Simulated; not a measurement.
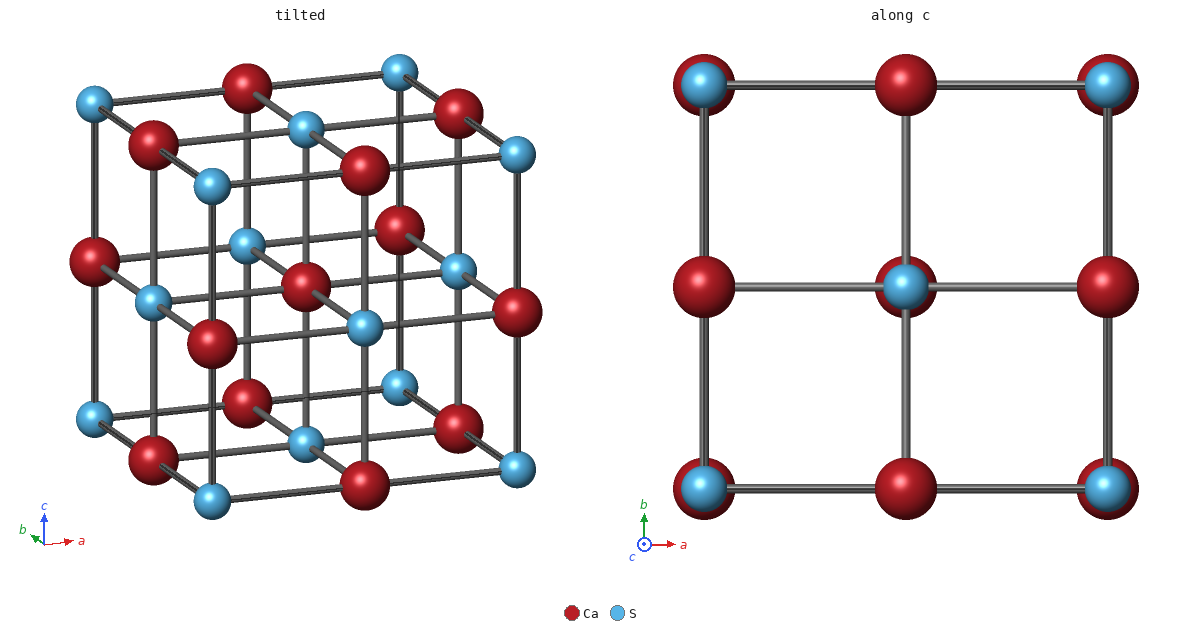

A ball-and-stick rendering, viewed slightly off an axis and along the c axis. One conventional unit cell is outlined, and atoms on its boundary appear in each equivalent place.

CaS, rock salt (NaCl type), space group Fm-3m (No. 225), a = 5.712 Å, b = 5.712 Å, c = 5.712 Å, α = 90.00°, β = 90.00°, γ = 90.00°. Starting structure: a structure type known for this compound. Earlier steps of the study may have refined or changed the cell and positions. A calculation with the program used it as input.

This one geometry was computed with an electronic-structure code (DFT, plane waves, PAW) at six levels of theory: PBE with spin-orbit coupling, PBE, r2SCAN, PBEsol, HSE06 and LDA.

**Which level gives the highest pressure at this volume, and what does that say about its equilibrium volume?**

Highest: PBE with spin-orbit coupling (0.0 GPa), PBE (0.0 GPa) and HSE06 (-0.4 GPa), which points to the largest equilibrium volume. Lowest, with the smallest volume: LDA (-4.5 GPa). Levels within 0.5 GPa of each other can't be told apart.

**How does the band gap change with the level of theory?**

LDA: a gap of 2.17 eV on the k-mesh; PBEsol: a gap of 2.26 eV on the k-mesh; PBE with spin-orbit coupling: a gap of 2.35 eV on the k-mesh; PBE: a gap of 2.38 eV on the k-mesh; r2SCAN: a gap of 2.82 eV on the k-mesh; HSE06: a gap of 3.43 eV on the k-mesh.

**Collect the results in a table.**

| level | cutoff (eV) | k-mesh of the run's cell | gap (eV) | pressure (GPa) |
| --- | --- | --- | --- | --- |
| PBE with spin-orbit coupling | 420 | 10×10×10 | 2.35 | 0.0 |
| PBE | 420 | 10×10×10 | 2.38 | 0.0 |
| r2SCAN | 500 | 10×10×10 | 2.82 | -0.5 |
| PBEsol | 420 | 10×10×10 | 2.26 | -2.4 |
| HSE06 | 420 | 6×6×6 | 3.43 | -0.4 |
| LDA | 420 | 10×10×10 | 2.17 | -4.5 |

Gaps are taken on the k-mesh, the band path or extra points of each run.

Wall time of the runs with 2 atoms in the input: LDA single point, 1 s; PBEsol single point, 1.1 s; PBE single point, 1.1 s; r2SCAN single point, 2.9 s; PBE single point with spin-orbit coupling, 6.6 s; HSE06 single point, 13 s. They ran on 2 threads of Arm Neoverse V1. Launch command: `dft run input.yaml --threads 2 --pin off --max-ram 2662MiB --backend cpu --events-out ev --progress --plain --runs-dir out`. The times give a sense of scale, and aren't a controlled comparison. The hosts were shared with other jobs. The program was a development build.
